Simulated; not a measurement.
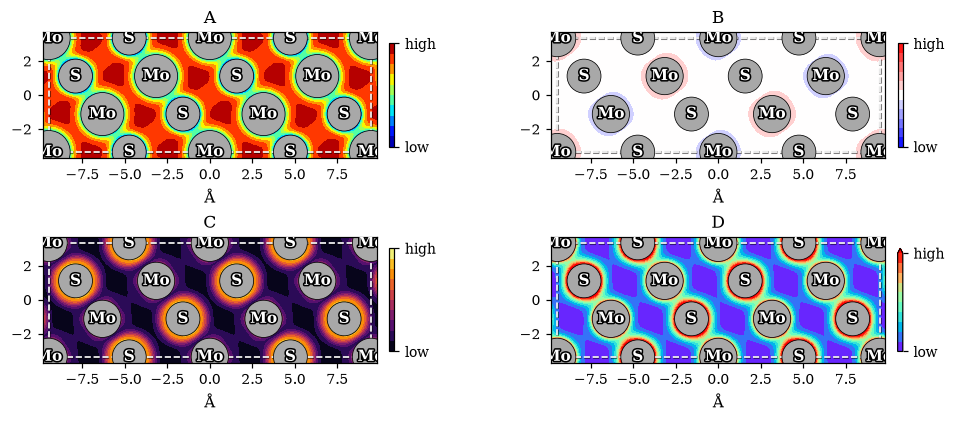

MoS: 4 fields on the (110) plane of the cell of the magnetic structure, with unlabelled colour scales. Grey discs cover the atomic cores.

Space group Fm-3m (the run itself found R-3m); started from the rock salt prototype, which need not be the ambient phase; computed pressure about −3 GPa in this cell; the SCF solution may not be the lowest one; Hubbard U of 4.38 eV on Mo d only; the program warned that a lower state may break the symmetry and another magnetic order may lie lower; spin-polarised.

All numbers below come from DFT PBE+U, scalar-relativistic, plane waves, PAW.

```xyz
12
Lattice="2.7373 0.0000 2.7373 -2.7373 2.7373 0.0000 -10.9493 -10.9493 10.9493" Properties=species:S:1:pos:R:3 pbc="T T T"
Mo    0.0000    0.0000    0.0000
Mo   -2.7373   -2.7373    5.4746
Mo   -8.2120   -5.4747    8.2120
S    -2.7373   -2.7373    2.7373
S    -5.4746   -5.4746    8.2119
S   -10.9493   -8.2120   10.9493
Mo   -2.7374    0.0000    2.7373
Mo   -5.4746   -5.4746    5.4746
Mo   -8.2119   -8.2119   10.9493
S     0.0001    0.0000    2.7373
S    -5.4747   -2.7373    5.4747
S    -8.2120   -8.2120    8.2120
```

Match the panels to the quantities (electron localisation function, electrostatic potential energy of an electron, spin density and valence pseudo-density).

Answer. Panel A: electrostatic potential energy of an electron (low next to the atoms, rising into the space between them). Panel B: spin density (confined to the magnetic sites and close to zero elsewhere). Panel C: electron localisation function. Panel D: valence pseudo-density. From the grid: Mo–S (2.74 Å): ρ at the midpoint is about 0.3 e/Å³; the ELF peaks at about 0.85 in the valence shell of S, 0.8 Å from its nucleus, and drops to about 0.15 between the two atoms.

Time and hardware: a run of the PBE+U single point behind this (4 atoms in its input) took 78 s of wall time on one thread of Intel Xeon Platinum 8375C (Ice Lake), with a peak memory of 1.6 GiB. The command was `dft run input.yaml --threads 1 --pin off --max-ram 2560MiB --backend cpu --events-out ev --progress --plain --runs-dir out`. The host was shared, so the time is rough. The program was a development build.
